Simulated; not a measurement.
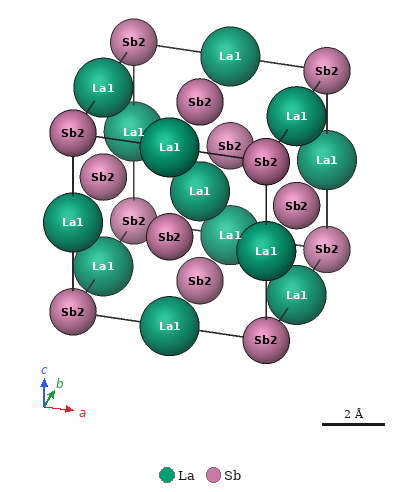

Fig. 1: The structure (spheres-only view of the cell 4 times as large as that of the calculation, set on its symmetry axes, seen at an oblique angle; atoms are numbered from 1 in the order of the input).

**Phonon calculation, with input and output: LaSb (part 1 of 2)**

- system: LaSb (Fm-3m, 2 atoms in the cell)
- method: DFT PBE, scalar-relativistic, plane waves, PAW, no spin polarisation

It belongs to a series of runs on one base structure; here: electron-phonon coupling, resistivity and closed forms of Tc. Figures and captions count atoms from 1; the log counts them from 0 in places.

### What the program printed
```
Engine: dft, x86_64-unknown-linux-gnu
Pseudopotentials: kind: paw
Pseudopotential: La, paw, valence charge 11, recommended cutoff 420 eV (normal), La.paw
Pseudopotential: Sb, paw, valence charge 15, recommended cutoff 420 eV (normal), Sb.paw
Functional definition: PBE
  parameter kappa = 0.804
  parameter beta = 0.06672455060314922
  exchange = pbe_x(kappa = kappa, mu = beta*pi^2/3)
  correlation = pbe_c(beta = beta)
Crystal: 16 atoms, lattice volume = 561.773 Å³
Basis set: ecut = 420 eV, 10969 PW (Γ), exchange–correlation on 128×128×128 points (8 copies of the dense FFT grid, shifted against one another)
Bands: 136, of which v1, the nominal top of the filled ones, is band 104 counted from 1 (103 counted from 0)
Symmetry: 384 space group operations
k-points: 10 of 125
Non-local potential: La, projectors of the file, l = 0: 3, l = 1: 2, l = 2: 2, l = 3: 3
Non-local potential: Sb, projectors of the file, l = 0: 2, l = 1: 2, l = 2: 2, l = 3: 2
PAW form: soft (Blöchl's): semilocal exchange-correlation on the pseudo side does not see the compensation charge
PAW one-centre angular grid: La, 590 points (default); XC on 64 Gauss nodes
PAW one-centre angular grid: Sb, 590 points (default); XC on 64 Gauss nodes
Initial density: handed on by an earlier stage of this run
Initial wavefunctions: those handed on with the density
Functional: x = pbe(κ = 0.804, μ = 0.2195149727645171), c = pbe(β = 0.06672455060314922)
SCF iter   1: F=—  HF=-101897.091592 eV  |F-HF|=—  |Δ(HF+E_count)|=         —  Δρ=9.58e-9  dr2=2.65e-13  ethr=1.00e-12  ⟨swp⟩=3.0  Hψ=3386  notcnv=0  defer=24
preconditioner: auto → Resta (q_TF=auto, 2.312 Å⁻¹)  ε∞=3.5  [insulator: Δε(μ)=0.194 eV  Ē_g=10.546 eV  σ=0.200 eV  W_gap=0.57  n_scr=112 (ndim 8)  ℏωp=16.6 eV  f_vac=0.000  D(μ)=1.31/eV (n_scr^D=0)  ε∞_Penn≈3.5]
SCF iter   2: F=-101897.091592 eV  HF=-101897.091592 eV  |F-HF|=2.91e-11  |Δ(HF+E_count)|=  4.37e-11  S|Δr|=    0.00e0  Δρ=3.78e-9  dr2=4.77e-14  ethr=1.00e-12  ⟨swp⟩=8.2  Hψ=3944  notcnv=0
SCF 1 converged in 2 iterations: F = -101897.091592 eV  dr2 = 4.77e-14
  greatest PAW one-centre occupation: 0.995 electrons in one spin orbital (limit 2), on the Sb atom at site 15 (counted from 0), in its partial waves of l = 2
Crystal: 2 atoms, lattice volume = 70.222 Å³
Basis set: ecut = 420 eV, 1363 PW (Γ), exchange–correlation on 64×64×64 points (8 copies of the dense FFT grid, shifted against one another)
Bands: 17, of which v1, the nominal top of the filled ones, is band 13 counted from 1 (12 counted from 0)
Symmetry: 48 space group operations
k-points: 47 of 1000
Initial density: read from a saved state, or passed on in memory by an earlier SCF of this step, an earlier step, the calling program or the single point that the run made first
Initial wavefunctions: pseudopotential atomic-orbital guess
iter 1 solved again at ethr=1.21e-6 eV; its pass at ethr=3.10e-3 eV (dr2=3.14e-4 eV) is discarded
SCF iter   1: F=—  HF=-12737.136444 eV  |F-HF|=—  |Δ(HF+E_count)|=         —  Δρ=2.87e-6  dr2=1.05e-8  ethr=1.21e-6  ⟨swp⟩=3.1  Hψ=5988  notcnv=0
eigensolver tolerance schedule: the retry pair's looser diagonalisation over-reported the residual by 29979.78 of it (diagonalisation noise at an unbounded share of the residual, at the tolerance the schedule requests for it); recorded, not acted on — ethr = c·dr2/N_el stays at c = 1.0e-1
preconditioner: auto → none  [insulator: Δε(μ)=0.194 eV  Ē_g=10.548 eV  σ=0.200 eV  W_gap=0.57  n_scr=14 (ndim 8)  ℏωp=16.6 eV  f_vac=0.000  D(μ)=0.16/eV (n_scr^D=0)  ε∞_Penn≈3.5]
SCF iter   2: F=—  HF=-12737.136449 eV  |F-HF|=—  |Δ(HF+E_count)|=   4.97e-6  S|Δr|=    0.00e0  Δρ=3.11e-6  dr2=1.73e-8  ethr=4.02e-11  ⟨swp⟩=6.7  Hψ=3849  notcnv=0
SCF iter   3: F=-12737.136449 eV  HF=-12737.136449 eV  |F-HF|=2.17e-9  |Δ(HF+E_count)|=   4.51e-9  S|Δr|=    0.00e0  Δρ=1.44e-6  dr2=2.75e-9  ethr=4.02e-11  ⟨swp⟩=1.0  Hψ=1982  notcnv=0
SCF 2 converged in 3 iterations: F = -12737.136449 eV  dr2 = 2.75e-9
  greatest PAW one-centre occupation: 0.995 electrons in one spin orbital (limit 2), on the Sb atom at site 1 (counted from 0), in its partial waves of l = 2
Symmetry: 8 space group operations
k-points: 18 of 125 (time reversal used)
iter 1 solved again at ethr=2.98e-9 eV; its pass at ethr=3.10e-3 eV (dr2=6.20e-6 eV) is discarded
SCF iter   1: F=—  HF=-101897.091545 eV  |F-HF|=—  |Δ(HF+E_count)|=         —  Δρ=3.48e-5  dr2=7.36e-6  ethr=2.98e-9  ⟨swp⟩=3.9  Hψ=10797  notcnv=0  defer=18
SCF iter   2: F=—  HF=-101897.091578 eV  |F-HF|=—  |Δ(HF+E_count)|=   3.26e-5  S|Δr|=    0.00e0  Δρ=1.87e-5  dr2=1.78e-6  ethr=2.98e-9  ⟨swp⟩=2.1  Hψ=2855  notcnv=0  defer=18
SCF iter   3: F=—  HF=-101897.091578 eV  |F-HF|=—  |Δ(HF+E_count)|=   2.12e-7  S|Δr|=    0.00e0  Δρ=6.26e-6  dr2=8.18e-7  ethr=8.54e-10  ⟨swp⟩=2.1  Hψ=3738  notcnv=0  defer=18
SCF iter   4: F=—  HF=-101897.091578 eV  |F-HF|=—  |Δ(HF+E_count)|=   1.03e-7  S|Δr|=    0.00e0  Δρ=1.57e-6  dr2=1.79e-8  ethr=3.93e-10  ⟨swp⟩=2.2  Hψ=2486  notcnv=0  defer=18
SCF iter   5: F=—  HF=-101897.091578 eV  |F-HF|=—  |Δ(HF+E_count)|=   3.22e-9  S|Δr|=    0.00e0  Δρ=4.55e-7  dr2=1.08e-9  ethr=8.62e-12  ⟨swp⟩=2.1  Hψ=3941  notcnv=0  defer=18
SCF iter   6: F=—  HF=-101897.091578 eV  |F-HF|=—  |Δ(HF+E_count)|=  6.40e-10  S|Δr|=    0.00e0  Δρ=9.16e-8  dr2=5.28e-11  ethr=1.00e-12  ⟨swp⟩=2.0  Hψ=2613  notcnv=0  defer=18
SCF iter   7: F=-101897.091578 eV  HF=-101897.091578 eV  |F-HF|=2.91e-11  |Δ(HF+E_count)|=  1.46e-11  S|Δr|=    0.00e0  Δρ=2.70e-8  dr2=5.13e-12  ethr=1.00e-12  ⟨swp⟩=7.3  Hψ=11333  notcnv=0
SCF 3 converged in 7 iterations: F = -101897.091578 eV  dr2 = 5.13e-12
iter 1 solved again at ethr=8.74e-9 eV; its pass at ethr=3.10e-3 eV (dr2=1.82e-5 eV) is discarded
SCF iter   1: F=—  HF=-101897.091254 eV  |F-HF|=—  |Δ(HF+E_count)|=         —  Δρ=3.91e-5  dr2=2.41e-5  ethr=8.74e-9  ⟨swp⟩=3.0  Hψ=9738  notcnv=0  defer=18
SCF iter   2: F=—  HF=-101897.091283 eV  |F-HF|=—  |Δ(HF+E_count)|=   2.83e-5  S|Δr|=    0.00e0  Δρ=1.77e-5  dr2=2.55e-6  ethr=8.74e-9  ⟨swp⟩=2.1  Hψ=3590  notcnv=0  defer=18
SCF iter   3: F=—  HF=-101897.091576 eV  |F-HF|=—  |Δ(HF+E_count)|=   2.93e-4  S|Δr|=    0.00e0  Δρ=4.81e-6  dr2=1.28e-7  ethr=1.23e-9  ⟨swp⟩=2.1  Hψ=2880  notcnv=0  defer=18
SCF iter   4: F=—  HF=-101897.091576 eV  |F-HF|=—  |Δ(HF+E_count)|=   7.77e-9  S|Δr|=    0.00e0  Δρ=8.47e-7  dr2=4.07e-9  ethr=6.13e-11  ⟨swp⟩=2.1  Hψ=3924  notcnv=0  defer=18
SCF iter   5: F=—  HF=-101897.091576 eV  |F-HF|=—  |Δ(HF+E_count)|=   2.14e-9  S|Δr|=    0.00e0  Δρ=2.74e-7  dr2=5.66e-10  ethr=1.96e-12  ⟨swp⟩=2.3  Hψ=3760  notcnv=0  defer=18
SCF iter   6: F=—  HF=-101897.091576 eV  |F-HF|=—  |Δ(HF+E_count)|=  2.76e-10  S|Δr|=    0.00e0  Δρ=1.07e-7  dr2=3.06e-10  ethr=1.00e-12  ⟨swp⟩=2.0  Hψ=2540  notcnv=0  defer=18
SCF iter   7: F=—  HF=-101897.091576 eV  |F-HF|=—  |Δ(HF+E_count)|=  2.91e-11  S|Δr|=    0.00e0  Δρ=3.92e-8  dr2=1.84e-11  ethr=1.00e-12  ⟨swp⟩=1.9  Hψ=2264  notcnv=0  defer=18
SCF iter   8: F=-101897.091576 eV  HF=-101897.091576 eV  |F-HF|=0.00e0  |Δ(HF+E_count)|=    0.00e0  S|Δr|=    0.00e0  Δρ=1.23e-8  dr2=1.48e-12  ethr=1.00e-12  ⟨swp⟩=7.1  Hψ=10622  notcnv=0
SCF 4 converged in 8 iterations: F = -101897.091576 eV  dr2 = 1.48e-12
  greatest PAW one-centre occupation: 0.995 electrons in one spin orbital (limit 2), on the Sb atom at site 7 (counted from 0), in its partial waves of l = 2
Initial density: superposition of atomic densities (neutral atoms: chi_scale 0, normalization atom), corrected by the library's trained network
SCF iter   1: F=—  HF=-12737.137438 eV  |F-HF|=—  |Δ(HF+E_count)|=         —  Δρ=1.39e-3  dr2=2.93e-3  ethr=1.77e-3  ⟨swp⟩=4.5  Hψ=3330  notcnv=0
preconditioner: auto → none  [insulator: Δε(μ)=0.200 eV  Ē_g=10.581 eV  σ=0.200 eV  W_gap=0.58  n_scr=14 (ndim 8)  ℏωp=16.6 eV  f_vac=0.000  D(μ)=0.16/eV (n_scr^D=0)  ε∞_Penn≈3.5]
SCF iter   2: F=—  HF=-12737.136911 eV  |F-HF|=—  |Δ(HF+E_count)|=   5.27e-4  S|Δr|=    0.00e0  Δρ=1.11e-3  dr2=1.83e-3  ethr=1.13e-5  ⟨swp⟩=2.9  Hψ=1938  notcnv=0
SCF iter   3: F=—  HF=-12737.136383 eV  |F-HF|=—  |Δ(HF+E_count)|=   5.28e-4  S|Δr|=    0.00e0  Δρ=4.06e-4  dr2=9.18e-5  ethr=7.04e-6  ⟨swp⟩=2.9  Hψ=1343  notcnv=0
SCF iter   4: F=—  HF=-12737.136517 eV  |F-HF|=—  |Δ(HF+E_count)|=   1.33e-4  S|Δr|=    0.00e0  Δρ=3.70e-4  dr2=1.83e-4  ethr=3.53e-7  ⟨swp⟩=3.3  Hψ=1692  notcnv=0
SCF iter   5: F=—  HF=-12737.136452 eV  |F-HF|=—  |Δ(HF+E_count)|=   6.48e-5  S|Δr|=    0.00e0  Δρ=7.97e-5  dr2=9.54e-6  ethr=3.53e-7  ⟨swp⟩=2.0  Hψ=1365  notcnv=0
SCF iter   6: F=—  HF=-12737.136451 eV  |F-HF|=—  |Δ(HF+E_count)|=   1.11e-6  S|Δr|=    0.00e0  Δρ=2.22e-5  dr2=3.16e-7  ethr=3.67e-8  ⟨swp⟩=2.2  Hψ=1302  notcnv=0
SCF iter   7: F=—  HF=-12737.136449 eV  |F-HF|=—  |Δ(HF+E_count)|=   1.62e-6  S|Δr|=    0.00e0  Δρ=1.65e-5  dr2=2.92e-7  ethr=1.22e-9  ⟨swp⟩=1.6  Hψ=1012  notcnv=0
SCF iter   8: F=—  HF=-12737.136449 eV  |F-HF|=—  |Δ(HF+E_count)|=   1.05e-7  S|Δr|=    0.00e0  Δρ=1.21e-6  dr2=1.23e-9  ethr=1.12e-9  ⟨swp⟩=2.0  Hψ=1365  notcnv=0
SCF iter   9: F=-12737.136449 eV  HF=-12737.136449 eV  |F-HF|=2.73e-11  |Δ(HF+E_count)|=  8.91e-11  S|Δr|=    0.00e0  Δρ=2.21e-7  dr2=2.64e-11  ethr=1.00e-12  ⟨swp⟩=2.9  Hψ=3121  notcnv=0
SCF 5 converged in 9 iterations: F = -12737.136449 eV  dr2 = 2.64e-11
NSCF: frozen V_eff on 47 k-points
NSCF: frozen V_eff on 47 k-points
NSCF: frozen V_eff on 29 k-points
NSCF: frozen V_eff on 256 k-points
SCF converged after 2 iterations
Stability not checked: this state was not tested for a lower state beside it, because cold or Methfessel-Paxton smearing, or corrected tetrahedra, fill the levels in a way that the test cannot read (fill_not_monotonic; see scf.lower_state_search)
Free energy (F): -101897.091592 eV
Harris-Foulkes:  -101897.091592 eV  (|F-HF|=2.91e-11)
Internal energy: -101897.105891 eV  (E = F + TS)
E sigma→0 (E₀):  -101897.095167 eV
Entropy (-TS):   0.014299 eV (0.894 meV/atom)
Fermi energy:    9.312294 eV
Step filling:    the computed levels leave a gap of 0.0000 eV = 0.0 smearing widths at the electron count; against every level under it full and every level over it empty, smearing changes F+E_penalty+E_count by +0.931 meV and its σ→0 estimate by -2.644 meV
--- Per-component energies (eV) ---
  E_band       = -1776.041869
  E_kinetic    = 3187.297539
  E_local      = -16748.781754  (includes V_loc(G=0)·N_el)
  E_nonlocal   = 3672.121222
  E_hartree    = 7276.183224
  E_xc         = -2220.331996
  E_vxc        = -1948.427895  (∫ρ·V_xc dr)
  E_paw        = -79948.790619  (= ΣΔE_a)
  E_vpaw       = -4490.617413  (= ΣTr[D̂ρ^β])
  E_aug_tail   = -0.000014  (compensation charges beyond the density's cutoff)
  E_ewald      = -17114.803492
  E_smearing   = 0.014299  (= −TS)
  E_closure    = 0.000000  (closes the sum)
  Σ components = -101897.091592   (vs F -101897.091592, Δ=0.00e0)
--- Forces (eV/Å), atoms counted from 1 ---
  atom   1  La     0.00000000    -0.00000000    -0.00000000
  atom   2  Sb     0.00000000    -0.00000000    -0.00000000
  atom   3  La     0.00000000    -0.00000000     0.00000000
  atom   4  Sb     0.00000000    -0.00000000    -0.00000000
  atom   5  La     0.00000000    -0.00000000    -0.00000000
  atom   6  Sb     0.00000000    -0.00000000     0.00000000
  atom   7  La     0.00000000     0.00000000    -0.00000000
  atom   8  Sb     0.00000000    -0.00000000    -0.00000000
  atom   9  La     0.00000000    -0.00000000     0.00000000
  atom  10  Sb     0.00000000    -0.00000000     0.00000000
  atom  11  La     0.00000000    -0.00000000     0.00000000
  atom  12  Sb     0.00000000     0.00000000    -0.00000000
  atom  13  La     0.00000000    -0.00000000     0.00000000
  atom  14  Sb     0.00000000    -0.00000000     0.00000000
  atom  15  La     0.00000000    -0.00000000     0.00000000
  atom  16  Sb     0.00000000     0.00000000     0.00000000
  max |Σ_I F_I| component: 6.70e-28 eV/Å
--- Band table (eV; the first three rows and the last of 10) ---
  k-point 0: bands = ["-23.2904", "-23.2746", "-23.2746", "-23.2746", "-23.2746", "-23.2730", "-23.2730", "-23.2730", "-18.3209", "-18.3209", "-18.3209", "-18.3209", "-18.3209", "-18.3209", "-18.3209", "-18.3209", "-18.3192", "-18.3192", "-18.3180", "-18.3180", "-18.3180", "-18.3126", "-18.3126", "-18.3126", "-18.2941", "-18.2941", "-18.2941", "-18.2933", "-18.2933", "-18.2933", "-18.2928", "-18.2928", "-18.2928", "-18.2928", "-18.2919", "-18.2919", "-18.2919", "-18.2919", "-18.2919", "-18.2919", "-18.2919", "-18.2919", "-18.2906", "-18.2906", "-18.2906", "-18.2906", "-18.2906", "-18.2906", "-7.2023", "-7.2023", "-7.2023", "-7.2023", "-7.1195", "-7.1195", "-7.1195", "-6.9887", "-6.9887", "-6.9887", "-6.9887", "-6.9887", "-6.9887", "-6.9062", "-6.9062", "-6.9062", "-6.9062", "-6.9062", "-6.9062", "-6.9062", "-6.9062", "-6.9009", "-6.9009", "-6.9009", "0.4460", "1.0038", "1.0038", "1.0038", "1.6750", "1.6750", "1.6750", "1.6750", "6.1650", "6.1650", "6.1650", "6.1650", "7.7256", "7.7256", "7.7256", "7.7256", "7.7256", "7.7256", "7.7256", "7.7256", "7.8065", "7.8065", "7.8065", "9.0171", "9.0171", "9.0171", "9.0171", "9.0171", "9.0171", "9.1254", "9.1254", "9.1254", "9.4994", "9.4994", "9.4994", "10.6068", "10.6068", "10.6068", "11.0609", "11.0609", "11.0609", "11.0609", "11.1644", "11.2578", "11.2578", "11.2578", "11.2578", "11.2578", "11.2578", "11.2578", "11.2578", "11.2589", "11.2589", "11.3160", "11.3160", "11.3160", "11.3427", "11.3427", "11.3427", "11.3860", "11.3860", "11.3860", "11.3860", "11.3860"]
```

Cost: the PBE phonon run behind this took 70 s on 8 threads of Intel Xeon Platinum 8259CL (Skylake/Cascade Lake), with a peak memory of 3.6 GiB. The command was `dft run input.yaml --threads 8 --pin off --max-ram 15360MiB --backend cpu --events-out ev --progress --plain --runs-dir out`. The host was shared, and the program was a development build.
